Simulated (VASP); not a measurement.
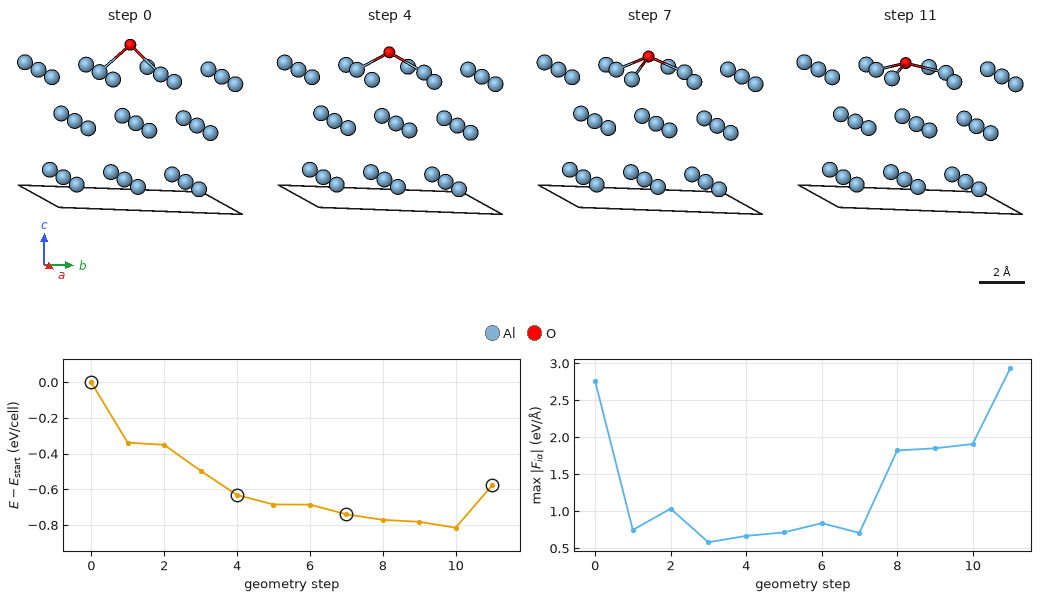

Frames of a relaxation of a slab of composition Al$_{27}$O, marked on the history of the run. A ball-and-stick model of the cell of the calculation, outlined in the plane, without the vacuum (origin shifted), seen slightly off an axis.

The run lets the atoms move in a fixed cell. 9 atoms are held fixed.

Level of theory: Kohn-Sham DFT of a periodic cell, PBEsol, VASP PAW PBE potentials, recommended (VASP 6.6.1).

Input file:
```
  ALGO = Fast
  EDIFF = 1E-6
  EDIFFG = -0.08
  ENCUT = 520
  GGA = PS
  IBRION = 2
  ISIF = 2
  ISMEAR = -1
  LASPH = T
  LCHARG = F
  LREAL = Auto
  LWAVE = F
  NELM = 100
  NSW = 45
  PREC = Accurate
  SIGMA = 0.15
```

Command:
```bash
cat potpaw_PBE.64/Al/POTCAR potpaw_PBE.64/O/POTCAR > POTCAR
mpirun -np 1 vasp_std > vasp.out
```

### What happens along the run?

The run was cut off at its time limit before the relaxation converged, so the last structure is only a point on the way. The O atom moves most: 0.92 Å at 34° to the normal (−c side). Largest moves by element: O 0.92 Å, Al 0.25 Å. The cell doesn't change. Some distances before and after: Al–O 2.790 → 2.178 Å, Al–O 1.927 → 1.725 Å, Al–O 1.914 → 1.848 Å. New near contacts form, among them: Al–O (2.79 → 2.18 Å). Bond angles that change, for instance: Al–O–Al 96.4° → 132.2°. The energy falls by 0.577 eV per cell of the calculation in 11 geometry steps. The largest force component goes from 2.8 to 2.9 eV/Å. It ran on 1 thread of Intel(R) Xeon(R) Platinum 8488C (Sapphire Rapids), with other jobs on the host. From step 0 to 4: the O atom moves most (0.34 Å), energy −0.631 eV per cell of the calculation. From step 4 to 7: the O atom moves most (0.21 Å), energy −0.108 eV per cell of the calculation. From step 7 to 11: the O atom moves most (0.40 Å), energy +0.162 eV per cell of the calculation.

```json
{"step": "0", "E − E(0), meV/atom": "0.00", "largest force component, eV/Å": "2.7655"}
{"step": "1", "E − E(0), meV/atom": "-12.06", "largest force component, eV/Å": "0.7493"}
{"step": "2", "E − E(0), meV/atom": "-12.51", "largest force component, eV/Å": "1.0370"}
{"step": "3", "E − E(0), meV/atom": "-17.68", "largest force component, eV/Å": "0.5830"}
{"step": "4", "E − E(0), meV/atom": "-22.54", "largest force component, eV/Å": "0.6691"}
{"step": "5", "E − E(0), meV/atom": "-24.45", "largest force component, eV/Å": "0.7159"}
{"step": "6", "E − E(0), meV/atom": "-24.47", "largest force component, eV/Å": "0.8409"}
{"step": "7", "E − E(0), meV/atom": "-26.40", "largest force component, eV/Å": "0.7101"}
{"step": "8", "E − E(0), meV/atom": "-27.52", "largest force component, eV/Å": "1.8242"}
{"step": "9", "E − E(0), meV/atom": "-27.91", "largest force component, eV/Å": "1.8528"}
{"step": "10", "E − E(0), meV/atom": "-29.09", "largest force component, eV/Å": "1.9114"}
{"step": "11", "E − E(0), meV/atom": "-20.62", "largest force component, eV/Å": "2.9409"}
```

Timing: the PBEsol relaxation behind this (28 atoms in its input) was stopped at its time limit after 62 min of wall time on one MPI rank of Intel Xeon Platinum 8488C (Sapphire Rapids). The machine was shared with other jobs.
